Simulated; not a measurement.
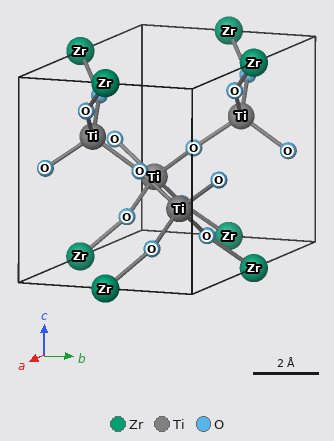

Normal modes of solid ZrTi2O6 (a generated structure), space group C2 (No. 5), at the zone centre. A ball-and-stick model of the conventional cell (2 times the calculation's cell), seen slightly off an axis. Lengths and directions refer to the drawn axes.

Theory: DFT PBE, scalar-relativistic, plane waves, PAW.

Input
```yaml
crystal:
  lattice:
    - [5.2006060512, -2.906850486, 0.0477532849]
    - [5.2006060512, 2.906850486, 0.0477532849]
    - [-0.0640268871, 0.0, 6.4898522856]
  atoms:
    - { symbol: Zr, position: [0.4995022294, 0.5004977706, 0.0] }
    - { symbol: Ti, position: [0.5001872275, 0.999821255, 0.6619536382] }
    - { symbol: Ti, position: [0.000178745, 0.4998127725, 0.3380463618] }
    - { symbol: O, position: [0.7820457166, 0.7804777164, 0.5007705879] }
    - { symbol: O, position: [0.4217338203, 0.8018944708, 0.8244994481] }
    - { symbol: O, position: [0.8010302012, 0.4225387113, 0.1756228544] }
    - { symbol: O, position: [0.1981055292, 0.5782661797, 0.1755005519] }
    - { symbol: O, position: [0.5774612887, 0.1989697988, 0.8243771456] }
    - { symbol: O, position: [0.2195222836, 0.2179542834, 0.4992294121] }
basis:
  ecutwfc: 420
kpoints:
  mp_grid: { grid: [6, 6, 4] }
hamiltonian:
  xc: pbe
scf:
  occupations: { method: fixed }
output:
  eigenvalues: true
phonons:
  method: dfpt
  dielectric: true
  rigid_motions: translations
  eigenvectors: true
```

Command:
```bash
dft run input.yaml --threads 4 --pin off --max-ram 8192MiB --backend cpu --events-out ev --progress --plain --runs-dir out
```

Frequencies are those without the non-analytic (LO–TO) term.

Question: Give the spectrum at this point.

Answer: The calculation's cell holds 9 atoms, so there are 24 optical modes, in 24 levels. The optical modes span 12A + 12B. No level is unstable.

```tsv
level	symmetry	frequency (cm⁻¹)	activity
1	A	21	infrared- and Raman-active
2	A	64	infrared- and Raman-active
3	B	70	infrared- and Raman-active
4	A	155	infrared- and Raman-active
5	B	164	infrared- and Raman-active
6	A	174	infrared- and Raman-active
7	B	216	infrared- and Raman-active
8	B	261	infrared- and Raman-active
9	A	262	infrared- and Raman-active
10	B	265	infrared- and Raman-active
11	A	275	infrared- and Raman-active
12	B	281	infrared- and Raman-active
13	A	333	infrared- and Raman-active
14	B	384	infrared- and Raman-active
15	B	436	infrared- and Raman-active
16	A	444	infrared- and Raman-active
17	A	448	infrared- and Raman-active
18	B	512	infrared- and Raman-active
19	A	633	infrared- and Raman-active
20	B	634	infrared- and Raman-active
21	B	639	infrared- and Raman-active
22	A	649	infrared- and Raman-active
23	A	935	infrared- and Raman-active
24	B	938	infrared- and Raman-active
```

The displacement patterns, 6 of the levels:

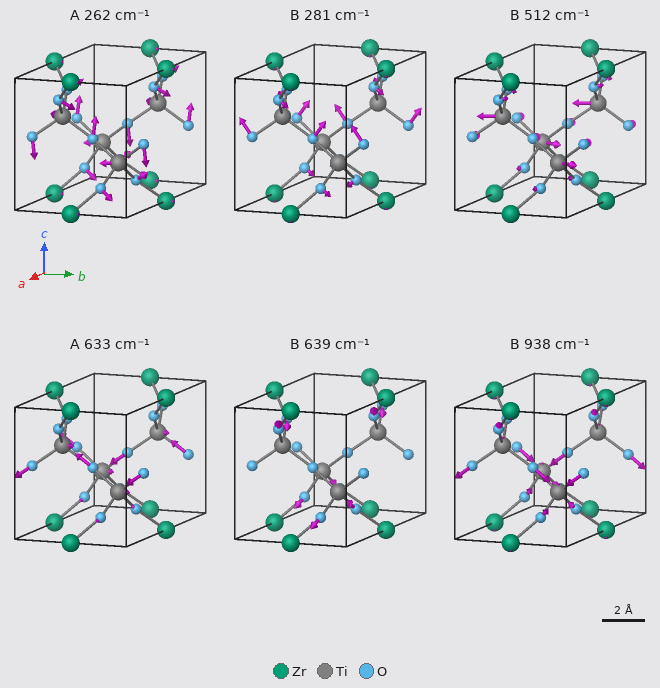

A run of the PBE phonon calculation behind this took 7.4 min of wall time on 4 threads of Intel Xeon Platinum 8488C (Sapphire Rapids), with a peak memory of 3 GiB. The host was shared, so the time is rough. The program was a development build.
